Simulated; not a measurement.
System: PbIF, space group P4/nmm, 6 atoms in the cell, a structure borrowed from another compound.

```cif
data_structure
_symmetry_space_group_name_H-M 'P4/nmm:1'
_symmetry_Int_Tables_number 129
_cell_length_a 4.5166
_cell_length_b 4.5166
_cell_length_c 7.7270
_cell_angle_alpha 90.000
_cell_angle_beta 90.000
_cell_angle_gamma 90.000
_cell_volume 157.63
loop_
_atom_site_label
_atom_site_type_symbol
_atom_site_symmetry_multiplicity
_atom_site_Wyckoff_symbol
_atom_site_fract_x
_atom_site_fract_y
_atom_site_fract_z
_atom_site_occupancy
Pb1 Pb 2 c 0.50000 0.00000 0.17040 1
I1 I 2 c 0.50000 0.00000 0.65220 1
F1 F 2 a 0.00000 0.00000 0.00000 1
```

Computed with an electronic-structure code: DFT with r2SCAN, PAW plane waves, no spin polarisation, 6×6×4 k mesh, 500 eV cutoff.

What does the calculation give for the electronic structure? The path is Γ–X–M–Γ–Z–R–A–Z–X–R–M.

The material is gapped. The gap along this path is 1.82 eV and direct: both edges lie at Z. The top valence level at Z is a single band, not degenerate (spin aside). The top valence band spans 1.1 eV and the lowest conduction band 2.1 eV. The direct gaps are 4.25 eV at X, 4.02 eV at R and 4.46 eV at M.

The structure was built from a prototype or by substitution, so it need not be a known phase. Spin-orbit coupling is left out, which matters for Pb and I.

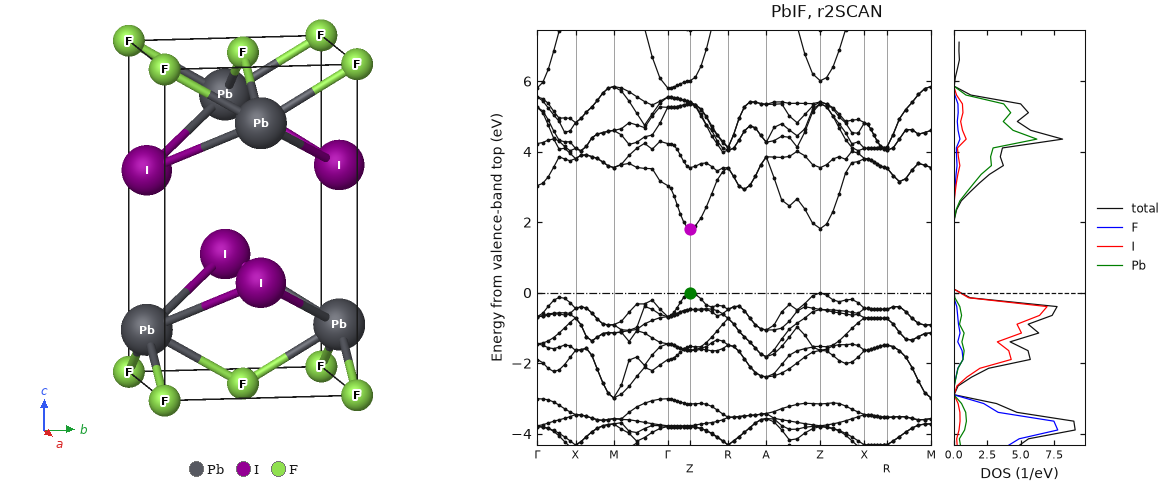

Band structure and density of states, beside the structure. Energies are counted from the top of the valence band. The path runs straight from each named point to the next. The partial curves are projected on Löwdin-orthogonalised atomic shells.

Run time: the run behind this (6 atoms in its input) took 79 s of wall time on one thread (processor not recorded). The command was `dft run input.yaml --threads 1 --pin off --max-ram 2560MiB --backend cpu --events-out ev --progress --plain --runs-dir out`. The program was a development build.
